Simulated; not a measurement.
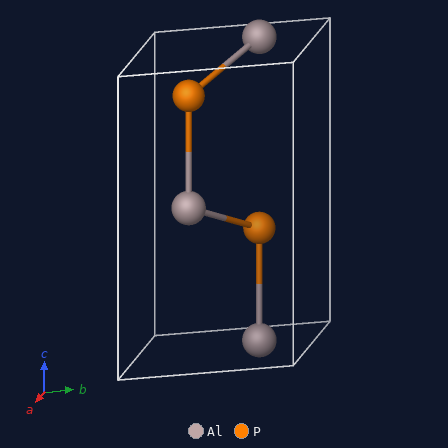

System: AlP, space group P6_3mc (No. 186) (cell built by us, not taken from a database). The picture shows the cell.

Input of the run:
```
crystal:
  lattice:
    - [3.7892361391, 0.0, 0.0]
    - [-1.8946180695, 3.2815747574, 0.0]
    - [0.0, 0.0, 6.4156341666]
  atoms:
    - { symbol: Al, position: [0.3333333333, 0.6666666667, 0.0025056648] }
    - { symbol: Al, position: [0.6666666667, 0.3333333333, 0.5025056648] }
    - { symbol: P, position: [0.3333333333, 0.6666666667, 0.3724943352] }
    - { symbol: P, position: [0.6666666667, 0.3333333333, 0.8724943352] }
kpoints:
  mp_grid: { grid: [6, 6, 4] }
hamiltonian:
  xc: r2scan
scf:
  occupations: { method: fixed }
dielectric: {}
```

Run as:
```bash
dft run input.yaml --threads 2 --pin off --max-ram 29491MiB --backend cpu --events-out ev --progress --plain --runs-dir out
```

Method: Born effective charges by linear response at the zone centre, in units of the proton charge, Cartesian axes of the given cell; DFT, r2SCAN, plane waves, PAW. Level: r2SCAN, no spin polarisation.

periodic directions 3; potentials PAW; wave cutoff 500 eV; k mesh 6×6×4.

What does the calculation give for the mean Born effective charge of each atom? The cases: Al 1; Al 2; P 1; P 2.

All are equal in size, 2.23 e, and the charges add up to 0.00 e. Al 1, Al 2, P 1 and P 2 are equally anisotropic; for Al 1: its diagonal components run from 2.16 to 2.36 e. The Born charge xx, in e, is 2.158 for Al 1, 2.158 for Al 2, −2.158 for P 1 and −2.158 for P 2. The Born charge zz, in e, is 2.361 for Al 1, 2.361 for Al 2, −2.361 for P 1 and −2.361 for P 2.

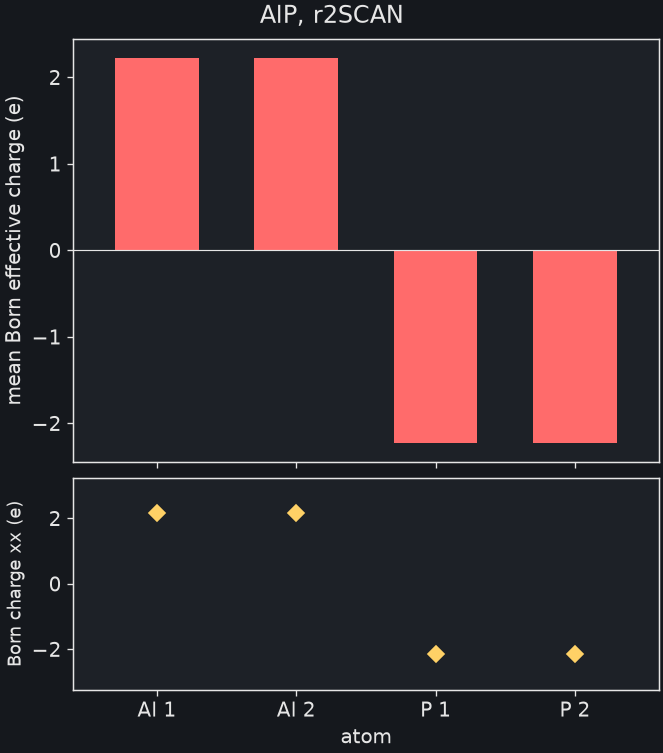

Timing: the run behind this (4 atoms in its input) took 58 s (wall time) on 2 threads of AMD EPYC 7R13 (Zen 3), with a peak memory of 1.3 GiB. The host was shared with other jobs. The program was a development build.
